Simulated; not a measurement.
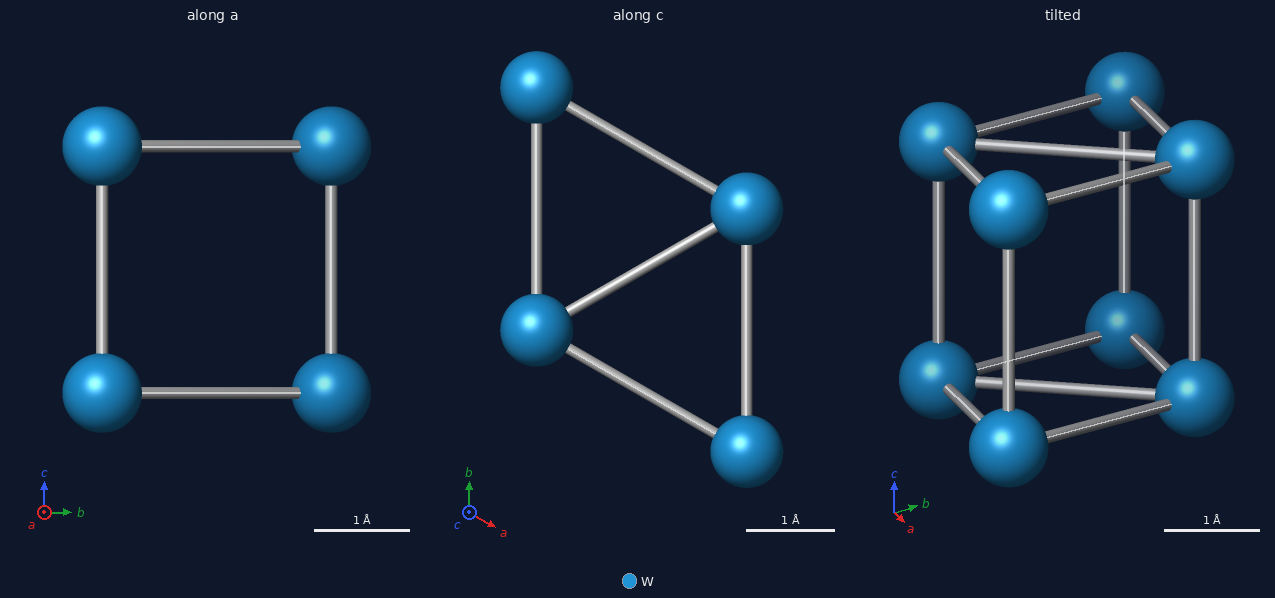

Structure drawing (ball-and-stick), viewed along the a axis, along the c axis and slightly off an axis. The lines enclose the conventional unit cell; boundary atoms appear with their images.

Size of the cell: a = 2.787 Å, b = 2.787 Å, c = 2.597 Å, α = 90.00°, β = 90.00°, γ = 120.00°.

Determine the atoms per cell.

1 (tungsten), counting shared atoms by their share.

Which space group does it belong to?

P6/mmm (No. 191), with W on 1a.

Which known structure type is this?

Simple hexagonal.

Is the bonded network molecular, chain-like, layered or three-dimensional?

The bonds build a three-dimensional framework.

Its origin is a textbook structure type filled with this element (whether it is the usual form wasn't checked). The final geometry of a relaxation with DFT PBE, scalar-relativistic, plane waves, PAW is shown.

Time and hardware: the PBE cell relaxation behind this took 66 s (wall time) on one thread (processor not recorded). The program was a development build.
